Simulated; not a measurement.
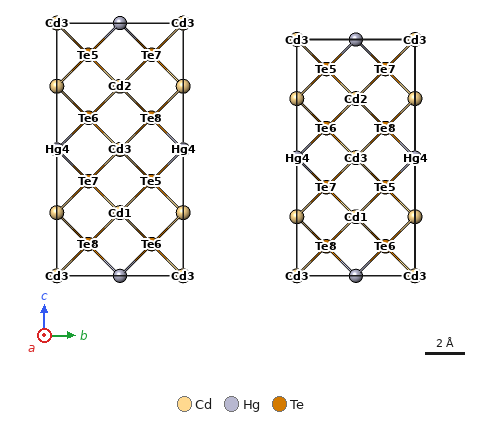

Two geometries of crystalline Cd3HgTe4 (a generated structure, set up in I-42m) (coarse preliminary run), drawn at one scale. One is the start of a relaxation, the other its converged end. The picture is a ball-and-stick view of the conventional cell (2 times the calculation's cell), seen along the a axis. Lengths and directions refer to the drawn axes.

Level of theory: DFT PBE, scalar-relativistic, plane waves, PAW. Set-up: plane-wave cutoff 420 eV; k-point mesh 4 × 4 × 4; occupations gaussian; smearing width 0.1 eV; no spin polarisation; cell and atoms relaxed; force threshold 0.04 eV/Å; at most 70 steps.

Which of the two is the end point?

Answer. The left one is the relaxed one. The largest moves relative to the cell, 0.010 Å, are those of Te5, Te6, Te7 and Te8. Te7 goes along [−2 2 −1]. Cd and Hg stay in place. Cell: a = b 6.191 → 6.621 Å (+6.9 %), c 12.382 → 13.243 Å (+6.9 %). Volume +22.3 %. Near-neighbour distances that change, for instance: Hg4–Te5 2.681 → 2.877 Å, Cd1–Te5 2.681 → 2.863 Å. The space group stays I-42m (No. 121). Over 3 accepted moves (4 points after the start) the energy falls by 1.605 eV per cell of the calculation. Largest force component: 0.098 eV/Å at the start, 0.0013 eV/Å at the end. The pressure goes from 11.69 to 0.09 GPa. The SCF was repeated once at an unchanged geometry on a basis and grid sized afresh for the cell, which shifted the energy by 10.1 meV per cell of the calculation at most. The run took 3.5 min on 1 thread of Intel(R) Xeon(R) Processor @ 2.50GHz (Skylake/Cascade Lake) (shared host), peak memory 0.73 GiB.
